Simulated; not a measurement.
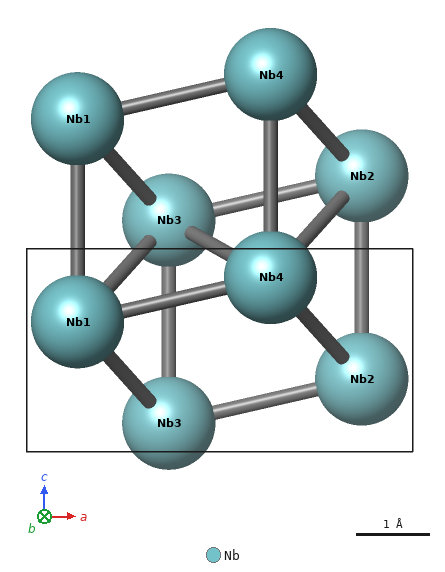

This is the input geometry for a relaxation of crystalline Nb (built on the N_62 type). Style: ball-and-stick. Shown: the cell of the calculation, repeated 1 × 1 × 2 with one cell outlined, along the b axis.

Case: N type (Pnma, No. 62).

Method: DFT PBE, scalar-relativistic, plane waves, PAW.

Input
```yaml
crystal:
  lattice:
    - [5.3470335108, 0.0, 0.0]
    - [0.0, 4.8847774535, 0.0]
    - [0.0, 0.0, 2.810859393]
  atoms:
    - { symbol: Nb, position: [0.1318251294, 0.25, 0.641017348] }
    - { symbol: Nb, position: [0.8681748706, 0.75, 0.358982652] }
    - { symbol: Nb, position: [0.3681748706, 0.75, 0.141017348] }
    - { symbol: Nb, position: [0.6318251294, 0.25, 0.858982652] }
basis:
  ecutwfc: 420
kpoints:
  mp_grid: { grid: [10, 10, 16] }
hamiltonian:
  xc: pbe
scf:
  occupations: { method: gaussian, width: 0.1 }
output:
  forces: true
  stress: true
  eigenvalues: true
relax:
  adjacent_minimum: "off"
  f_tol: 0.01
  max_steps: 80
  cell: { stress_tol: 0.05 }
```

Question: Where does the relaxation end?

Answer: Over 6 accepted moves (8 points after the start) the energy falls by 7.7 meV per cell of the calculation. Largest force component: 0.056 eV/Å at the start, 0.00058 eV/Å at the end. The pressure goes from 0.27 to 0.00 GPa. The line search rejected the trial step at point 1 of the run, counted from 0. The SCF was repeated once at an unchanged geometry on a basis and grid sized afresh for the cell, which shifted the energy by less than 0.05 meV per cell of the calculation at most. The largest moves relative to the cell, 0.013 Å, are those of Nb1, Nb2, Nb3 and Nb4. Nb3 goes along +c. The volume changes by +0.1 %, with a 5.347 → 5.426 Å (+1.5 %), b 4.885 → 4.847 Å (−0.8 %), c 2.811 → 2.796 Å (−0.5 %). Among the contacts that change: Nb1–Nb4 2.743 → 2.775 Å, Nb1–Nb1 2.811 → 2.796 Å, Nb1–Nb3 3.088 → 3.077 Å. The space group stays Pnma (No. 62). The run took of the order of 5 core-minutes on a shared host.

The structure at the end:

```xyz
4
Lattice="5.4256 0.0000 0.0000 0.0000 4.8469 0.0000 0.0000 0.0000 2.7955" Properties=species:S:1:pos:R:3 pbc="T T T"
Nb    0.7164    1.2117    1.8046
Nb    4.7092    3.6352    0.9909
Nb    1.9964    3.6352    0.4068
Nb    3.4292    1.2117    2.3887
```

The end point in the same view:

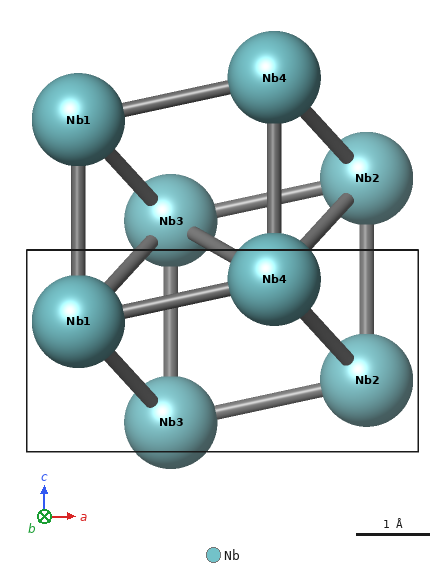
